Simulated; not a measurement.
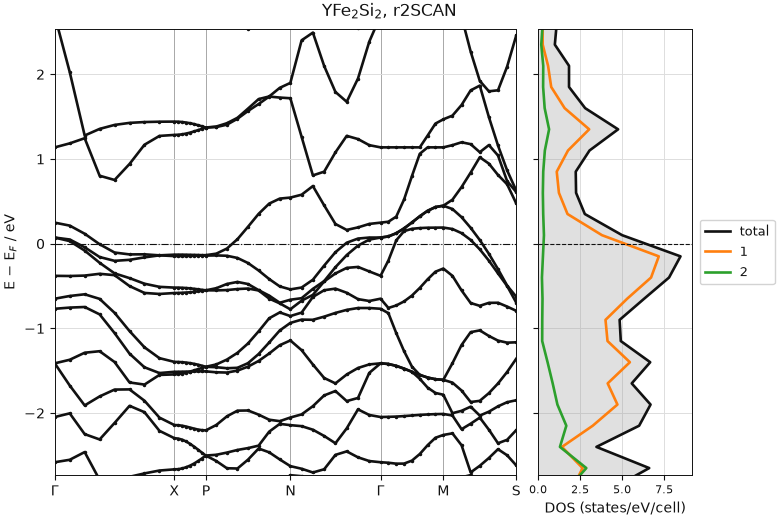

Band structure and density of states. Energies are counted from the Fermi level. The path runs straight from each named point to the next. The partial curves are projected on Löwdin-orthogonalised atomic shells.

Structure: YFe₂Si₂, space group I4/mmm (No. 139), 5 atoms in the cell, a structure borrowed from another compound.

Computed with an electronic-structure code: DFT with r2SCAN, PAW plane waves, no spin polarisation, 9×9×7 k mesh, 500 eV cutoff.

### Assign each number in the legend. The candidates: Fe 3d, Si 3p.

1 is Fe 3d; 2 is Si 3p.

### Metal, semiconductor or insulator?

A metal: 4 bands cross the Fermi level along this path.

The run has no spin polarisation, so a magnetic state may lie lower. The structure was built from a prototype or by substitution, so it need not be a known phase. The atoms aren't at rest in this cell (largest force 1.3 eV/Å), so the relaxed material can differ. The cell is at −11 GPa in this functional.

Timing: the run behind this (5 atoms in its input) took 2.2 min on one thread (processor not recorded). The program was a development build.
